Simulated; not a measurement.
## Geometry relaxation of Al3GaN4 (part 1 of 2)

Al3GaN4 (I-42m, 8 atoms in the cell), computed with DFT, r2SCAN, plane waves, PAW, no spin polarisation.

The structure was built on a prototype by a generator; it need not be a known phase. The geometry comes from this level: PBE.

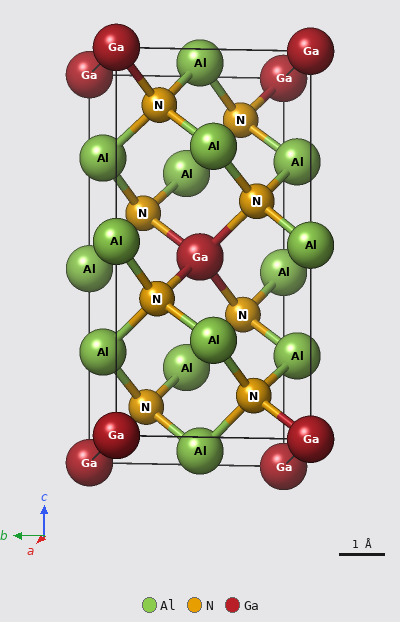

Figure 1. The starting structure (ball-and-stick view of the cell 2 times as large as that of the calculation, set on its symmetry axes, seen at an oblique angle). An atom can appear more than once, as a periodic image. Near neighbours in the periodic cell (some may lie outside the picture): Al has 4 N at 1.90 to 1.91 Å; N has 3 Al at 1.90 to 1.91 Å and 1 Ga at 1.97 Å; Ga has 4 N at 1.97 Å.

### Input file
```yaml
crystal:
  lattice:
    - [-2.219491523, 2.219491523, 4.4373806575]
    - [2.219491523, -2.219491523, 4.4373806575]
    - [2.219491523, 2.219491523, -4.4373806575]
  atoms:
    - { symbol: Al, position: [0.75, 0.25, 0.5] }
    - { symbol: "N", position: [0.1289368897, 0.6150765748, 0.0] }
    - { symbol: Al, position: [0.5, 0.5, 0.0] }
    - { symbol: "N", position: [0.8710631103, 0.8710631103, 0.486139685] }
    - { symbol: Al, position: [0.25, 0.75, 0.5] }
    - { symbol: "N", position: [0.6150765748, 0.1289368897, 0.0] }
    - { symbol: Ga, position: [0.0, 0.0, 0.0] }
    - { symbol: "N", position: [0.3849234252, 0.3849234252, 0.513860315] }
kpoints:
  mp_grid: { grid: [8, 8, 8] }
hamiltonian:
  xc: r2scan
scf:
  occupations: { method: fermi_dirac, width: 0.02 }
relax:
  f_tol: 0.005
  cell: {}
```

Launched with:
```bash
dft run input.yaml --threads 4 --pin off --max-ram 6451MiB --backend cpu --events-out ev --progress --plain --runs-dir out
```

### What the program printed
```
Engine: dft, aarch64-unknown-linux-gnu
Pseudopotentials: kind: paw
Pseudopotential: Al, paw, valence charge 3, recommended cutoff 500 eV (meta_gga), Al.paw
Pseudopotential: N, paw, valence charge 5, recommended cutoff 500 eV (meta_gga), N.paw
Pseudopotential: Ga, paw, valence charge 13, recommended cutoff 500 eV (meta_gga), Ga.paw
Functional definition: r2SCAN
  parameter k0 = 0.174
  parameter k1 = 0.065
  parameter a1 = 4.9479
  exchange = r2scan_x(k0 = k0, k1 = k1, a1 = a1)
  correlation = r2scan_c
Crystal: 8 atoms, lattice volume = 87.437 Å³
Basis set: ecut = 500 eV, 2213 PW (Γ), exchange–correlation on 160×160×160 points (64 copies of the dense FFT grid, shifted against one another)
Bands: 29, of which v1, the nominal top of the filled ones, is band 21 counted from 1 (20 counted from 0)
Symmetry: 8 space group operations
Space group: I-42m (ITA 121), of the structure as read, at distance tolerance 4.4e-5 Å
k-points: 59 of 512 (time reversal used)
Non-local potential: Al, projectors of the file, l = 0: 2, l = 1: 2, l = 2: 1
Non-local potential: N, projectors of the file, l = 0: 2, l = 1: 2, l = 2: 1
Non-local potential: Ga, projectors of the file, l = 0: 2, l = 1: 2, l = 2: 3, l = 3: 1
PAW form: soft (Blöchl's): semilocal exchange-correlation on the pseudo side does not see the compensation charge
PAW frozen core: Al, regenerated for the run's functional (the file was generated under x = pbe(κ = 0.804, μ = 0.2195149727645171), c = pbe(β = 0.06672455060314922))
PAW frozen core: N, regenerated for the run's functional (the file was generated under x = pbe(κ = 0.804, μ = 0.2195149727645171), c = pbe(β = 0.06672455060314922))
PAW frozen core: Ga, regenerated for the run's functional (the file was generated under x = pbe(κ = 0.804, μ = 0.2195149727645171), c = pbe(β = 0.06672455060314922))
PAW one-centre angular grid: Al, 302 points (default); XC on 160 Gauss nodes
PAW one-centre angular grid: N, 302 points (default); XC on 160 Gauss nodes
PAW one-centre angular grid: Ga, 590 points (default); XC on 160 Gauss nodes
Initial density: superposition of atomic densities (neutral atoms: chi_scale 0, normalization atom), corrected by the library's trained network
Initial wavefunctions: pseudopotential atomic-orbital guess
Functional: x = r2scan, c = r2scan; τ floored in thin density (d = 2e-4 eV/Å³)
SCF iter   1: F=—  HF=-6961.425284 eV  |F-HF|=—  |Δ(HF+E_count)|=         —  Δρ=8.23e-3  dr2=4.58e-2  dr2_τ=5.23e-1  ethr=1.77e-3  ⟨swp⟩=7.6  Hψ=8872  notcnv=0  defer=1
preconditioner: auto → none  [insulator: Δε(μ)=3.808 eV  Ē_g=15.683 eV  σ=0.020 eV  W_gap=1.00  n_scr=14 (ndim 8)  ℏωp=25.7 eV  f_vac=0.000  D(μ)=0.00/eV (n_scr^D=0)  ε∞_Penn≈3.7]
SCF iter   2: F=—  HF=-6961.658024 eV  |F-HF|=—  |Δ(HF+E_count)|=   2.33e-1  Δρ=4.40e-3  dr2=8.44e-3  dr2_τ=5.30e-4  ethr=1.09e-4  ⟨swp⟩=3.0  Hψ=3947  notcnv=0  defer=209
SCF iter   3: F=—  HF=-6961.657452 eV  |F-HF|=—  |Δ(HF+E_count)|=   5.72e-4  Δρ=2.24e-3  dr2=1.71e-3  dr2_τ=8.31e-5  ethr=2.01e-5  ⟨swp⟩=2.0  Hψ=2792  notcnv=0  defer=150
automatic band count: iteration 3 solves 28 bands in place of 29: the levels show a gap, and the empty bands left out lie too high to hold charge; the band table lists the bands solved (type scf.n_extra_bands for more)
SCF iter   4: F=—  HF=-6961.657403 eV  |F-HF|=—  |Δ(HF+E_count)|=   4.90e-5  Δρ=5.99e-4  dr2=3.68e-4  dr2_τ=7.43e-5  ethr=4.08e-6  ⟨swp⟩=2.0  Hψ=2941  notcnv=0  defer=150
SCF iter   5: F=—  HF=-6961.657265 eV  |F-HF|=—  |Δ(HF+E_count)|=   1.39e-4  Δρ=1.19e-4  dr2=1.18e-5  dr2_τ=7.06e-7  ethr=8.76e-7  ⟨swp⟩=2.0  Hψ=2681  notcnv=0  defer=150
SCF iter   6: F=—  HF=-6961.657264 eV  |F-HF|=—  |Δ(HF+E_count)|=   4.23e-7  Δρ=6.75e-5  dr2=4.42e-6  dr2_τ=2.37e-7  ethr=2.82e-8  ⟨swp⟩=2.0  Hψ=2722  notcnv=0  defer=150
SCF iter   7: F=—  HF=-6961.657264 eV  |F-HF|=—  |Δ(HF+E_count)|=   4.93e-7  Δρ=2.77e-5  dr2=7.46e-7  dr2_τ=8.70e-9  ethr=1.05e-8  ⟨swp⟩=2.0  Hψ=2238  notcnv=0  defer=150
SCF iter   8: F=-6961.657264 eV  HF=-6961.657264 eV  |F-HF|=2.75e-8  |Δ(HF+E_count)|=   1.21e-7  Δρ=7.06e-6  dr2=4.89e-8  dr2_τ=8.20e-10  ethr=2.38e-10  ⟨swp⟩=3.0  Hψ=5777  notcnv=0
SCF 1 converged in 8 iterations: F = -6961.657264 eV  dr2 = 4.89e-8
  greatest PAW one-centre occupation: 0.995 electrons in one spin orbital (limit 2), on the Ga atom at site 6 (counted from 0), in its partial waves of l = 2
relax step   1: F+E_penalty+E_count = -6961.65726372 eV  Δ(F+E_penalty+E_count) = +0.000e0 eV  max|allowed force component| = 4.501e-2 eV/Å  Δτ_max = 0.0000 Å  P = -4.993 GPa  Ω = 87.437 Å³  (8 SCF iters, dr2 threshold 1.00e-7 eV, accepted)
Crystal: 8 atoms, lattice volume = 86.195 Å³
Basis set: ecut = 500 eV, 2109 PW (Γ), exchange–correlation on 160×160×160 points (64 copies of the dense FFT grid, shifted against one another)
Initial density: handed on by an earlier stage of this run
Initial wavefunctions: those handed on with the density
iter 1 solved again at ethr=1.81e-5 eV; its pass at ethr=3.10e-3 eV (dr2=7.60e-3 eV) is discarded
SCF iter   1: F=—  HF=-6961.684752 eV  |F-HF|=—  |Δ(HF+E_count)|=         —  Δρ=2.81e-3  dr2=7.76e-3  dr2_τ=5.27e-3  ethr=1.81e-5  ⟨swp⟩=1.1  Hψ=7654  notcnv=0
automatic band count: iteration 1 solves 26 bands in place of 29: the levels show a gap, and the empty bands left out lie too high to hold charge; the band table lists the bands solved (type scf.n_extra_bands for more)
preconditioner: auto → none  [insulator: Δε(μ)=4.002 eV  Ē_g=14.440 eV  σ=0.020 eV  W_gap=1.00  n_scr=14 (ndim 8)  ℏωp=25.9 eV  f_vac=0.000  D(μ)=0.00/eV (n_scr^D=0)  ε∞_Penn≈4.2]
SCF iter   2: F=—  HF=-6961.686391 eV  |F-HF|=—  |Δ(HF+E_count)|=   1.64e-3  Δρ=9.33e-4  dr2=4.00e-4  dr2_τ=3.11e-4  ethr=1.81e-5  ⟨swp⟩=2.0  Hψ=3063  notcnv=0
SCF iter   3: F=—  HF=-6961.686370 eV  |F-HF|=—  |Δ(HF+E_count)|=   2.16e-5  Δρ=3.03e-4  dr2=6.26e-5  dr2_τ=3.16e-6  ethr=9.51e-7  ⟨swp⟩=2.0  Hψ=2290  notcnv=0
SCF iter   4: F=—  HF=-6961.686379 eV  |F-HF|=—  |Δ(HF+E_count)|=   9.46e-6  Δρ=1.14e-4  dr2=1.20e-5  dr2_τ=7.15e-7  ethr=1.49e-7  ⟨swp⟩=2.0  Hψ=2693  notcnv=0
SCF iter   5: F=—  HF=-6961.686375 eV  |F-HF|=—  |Δ(HF+E_count)|=   4.23e-6  Δρ=5.16e-5  dr2=2.32e-6  dr2_τ=1.15e-7  ethr=2.85e-8  ⟨swp⟩=2.6  Hψ=2781  notcnv=0
SCF iter   6: F=-6961.686374 eV  HF=-6961.686374 eV  |F-HF|=4.00e-8  |Δ(HF+E_count)|=   5.96e-7  Δρ=1.11e-5  dr2=7.87e-8  dr2_τ=4.76e-9  ethr=1.90e-9  ⟨swp⟩=4.0  Hψ=5244  notcnv=0
SCF 2 converged in 6 iterations: F = -6961.686374 eV  dr2 = 7.87e-8
relax step   2: F+E_penalty+E_count = -6961.68637419 eV  Δ(F+E_penalty+E_count) = -2.911e-2 eV  max|allowed force component| = 9.724e-3 eV/Å  Δτ_max = 0.0029 Å  P = -2.242 GPa  Ω = 86.195 Å³  energy of the carried Pulay correction = +4.151e-4 eV  (6 SCF iters, dr2 threshold 8.00e-7 eV, accepted)
Crystal: 8 atoms, lattice volume = 85.211 Å³
iter 1 solved again at ethr=1.15e-5 eV; its pass at ethr=3.10e-3 eV (dr2=4.83e-3 eV) is discarded
SCF iter   1: F=—  HF=-6961.692424 eV  |F-HF|=—  |Δ(HF+E_count)|=         —  Δρ=2.26e-3  dr2=4.93e-3  dr2_τ=3.02e-3  ethr=1.15e-5  ⟨swp⟩=1.0  Hψ=7674  notcnv=0
automatic band count: iteration 1 solves 26 bands in place of 29: the levels show a gap, and the empty bands left out lie too high to hold charge; the band table lists the bands solved (type scf.n_extra_bands for more)
preconditioner: auto → none  [insulator: Δε(μ)=4.004 eV  Ē_g=14.517 eV  σ=0.020 eV  W_gap=1.00  n_scr=14 (ndim 8)  ℏωp=26.1 eV  f_vac=0.000  D(μ)=0.00/eV (n_scr^D=0)  ε∞_Penn≈4.2]
SCF iter   2: F=—  HF=-6961.693440 eV  |F-HF|=—  |Δ(HF+E_count)|=   1.02e-3  Δρ=7.47e-4  dr2=2.51e-4  dr2_τ=1.95e-4  ethr=1.15e-5  ⟨swp⟩=2.0  Hψ=3060  notcnv=0
SCF iter   3: F=—  HF=-6961.693427 eV  |F-HF|=—  |Δ(HF+E_count)|=   1.33e-5  Δρ=2.42e-4  dr2=3.96e-5  dr2_τ=2.22e-6  ethr=5.97e-7  ⟨swp⟩=2.0  Hψ=2296  notcnv=0
SCF iter   4: F=—  HF=-6961.693432 eV  |F-HF|=—  |Δ(HF+E_count)|=   4.96e-6  Δρ=8.97e-5  dr2=6.12e-6  dr2_τ=3.87e-7  ethr=9.43e-8  ⟨swp⟩=2.0  Hψ=2699  notcnv=0
SCF iter   5: F=—  HF=-6961.693429 eV  |F-HF|=—  |Δ(HF+E_count)|=   2.52e-6  Δρ=3.78e-5  dr2=1.14e-6  dr2_τ=6.33e-8  ethr=1.46e-8  ⟨swp⟩=2.7  Hψ=2887  notcnv=0
SCF iter   6: F=-6961.693429 eV  HF=-6961.693429 eV  |F-HF|=1.28e-9  |Δ(HF+E_count)|=   2.88e-7  Δρ=5.50e-6  dr2=1.22e-8  dr2_τ=9.67e-10  ethr=1.90e-9  ⟨swp⟩=4.0  Hψ=4964  notcnv=0
SCF 3 converged in 6 iterations: F = -6961.693429 eV  dr2 = 1.22e-8
relax step   3: F+E_penalty+E_count = -6961.69342883 eV  Δ(F+E_penalty+E_count) = -7.055e-3 eV  max|allowed force component| = 3.785e-3 eV/Å  Δτ_max = 0.0010 Å  P = +0.082 GPa  Ω = 85.211 Å³  energy of the carried Pulay correction = +7.480e-4 eV  (6 SCF iters, dr2 threshold 8.00e-7 eV, accepted)
Crystal: 8 atoms, lattice volume = 85.246 Å³
iter 1 solved again at ethr=1.89e-8 eV; its pass at ethr=3.10e-3 eV (dr2=7.94e-6 eV) is discarded
SCF iter   1: F=—  HF=-6961.693428 eV  |F-HF|=—  |Δ(HF+E_count)|=         —  Δρ=9.08e-5  dr2=8.16e-6  dr2_τ=9.64e-6  ethr=1.89e-8  ⟨swp⟩=1.4  Hψ=7425  notcnv=0
automatic band count: iteration 1 solves 26 bands in place of 29: the levels show a gap, and the empty bands left out lie too high to hold charge; the band table lists the bands solved (type scf.n_extra_bands for more)
preconditioner: auto → none  [insulator: Δε(μ)=3.976 eV  Ē_g=14.499 eV  σ=0.020 eV  W_gap=1.00  n_scr=14 (ndim 8)  ℏωp=26.1 eV  f_vac=0.000  D(μ)=0.00/eV (n_scr^D=0)  ε∞_Penn≈4.2]
SCF iter   2: F=—  HF=-6961.693429 eV  |F-HF|=—  |Δ(HF+E_count)|=   1.16e-6  Δρ=2.74e-5  dr2=3.47e-7  dr2_τ=2.90e-7  ethr=1.89e-8  ⟨swp⟩=2.0  Hψ=2755  notcnv=0
SCF iter   3: F=—  HF=-6961.693429 eV  |F-HF|=—  |Δ(HF+E_count)|=   2.70e-8  Δρ=9.63e-6  dr2=5.54e-8  dr2_τ=2.37e-9  ethr=4.03e-11  ⟨swp⟩=4.8  Hψ=5659  notcnv=0
SCF iter   4: F=-6961.693429 eV  HF=-6961.693429 eV  |F-HF|=9.05e-9  |Δ(HF+E_count)|=   8.25e-9  Δρ=3.62e-6  dr2=1.20e-8  dr2_τ=9.37e-10  ethr=4.03e-11  ⟨swp⟩=4.0  Hψ=5442  notcnv=0
SCF 4 converged in 4 iterations: F = -6961.693429 eV  dr2 = 1.20e-8
relax step   4: F+E_penalty+E_count = -6961.69342903 eV  Δ(F+E_penalty+E_count) = -2.070e-7 eV  max|allowed force component| = 4.352e-4 eV/Å  Δτ_max = 0.0003 Å  P = -0.003 GPa  Ω = 85.246 Å³  energy of the carried Pulay correction = +7.363e-4 eV  (4 SCF iters, dr2 threshold 1.69e-8 eV, accepted)
Initial wavefunctions: pseudopotential atomic-orbital guess (no wavefunctions were taken with the density)
iter 1 solved again at ethr=4.02e-8 eV; its pass at ethr=3.10e-3 eV (dr2=1.69e-5 eV) is discarded
SCF iter   1: F=—  HF=-6961.692681 eV  |F-HF|=—  |Δ(HF+E_count)|=         —  Δρ=4.78e-5  dr2=3.16e-7  dr2_τ=5.44e-7  ethr=4.02e-8  ⟨swp⟩=3.1  Hψ=13731  notcnv=0
preconditioner: auto → none  [insulator: Δε(μ)=3.977 eV  Ē_g=15.790 eV  σ=0.020 eV  W_gap=1.00  n_scr=14 (ndim 8)  ℏωp=26.1 eV  f_vac=0.000  D(μ)=0.00/eV (n_scr^D=0)  ε∞_Penn≈3.7]
SCF iter   2: F=—  HF=-6961.692683 eV  |F-HF|=—  |Δ(HF+E_count)|=   1.91e-6  Δρ=2.53e-5  dr2=1.05e-7  dr2_τ=5.39e-8  ethr=7.53e-10  ⟨swp⟩=2.9  Hψ=3144  notcnv=0
SCF iter   3: F=—  HF=-6961.692683 eV  |F-HF|=—  |Δ(HF+E_count)|=   1.49e-7  Δρ=4.28e-6  dr2=9.47e-9  dr2_τ=1.37e-9  ethr=2.51e-10  ⟨swp⟩=2.0  Hψ=2907  notcnv=0
SCF iter   4: F=—  HF=-6961.692683 eV  |F-HF|=—  |Δ(HF+E_count)|=   2.47e-9  Δρ=1.38e-6  dr2=4.11e-10  dr2_τ=1.08e-10  ethr=2.26e-11  ⟨swp⟩=2.0  Hψ=2939  notcnv=0
SCF iter   5: F=-6961.692683 eV  HF=-6961.692683 eV  |F-HF|=6.37e-12  |Δ(HF+E_count)|=  5.79e-10  Δρ=2.91e-7  dr2=3.61e-11  dr2_τ=5.72e-12  ethr=1.00e-12  ⟨swp⟩=4.0  Hψ=5648  notcnv=0
SCF 5 converged in 5 iterations: F = -6961.692683 eV  dr2 = 3.61e-11
relax step   5: F+E_penalty+E_count = -6961.69268322 eV  Δ(F+E_penalty+E_count) = +7.458e-4 eV  max|allowed force component| = 4.331e-4 eV/Å  Δτ_max = 0.0000 Å  P = +0.000 GPa  Ω = 85.246 Å³  stress off target by 5.49e-4 GPa  SCF on the basis re-selected at this cell (its energy is not comparable with the rows above)  (5 SCF iters)
```

Cost: the r2SCAN relaxation behind this (8 atoms in its input) took 30 s of wall time on 4 threads of Arm Neoverse V2, with a peak memory of 0.68 GiB. The host was shared with other jobs. The program was a development build.
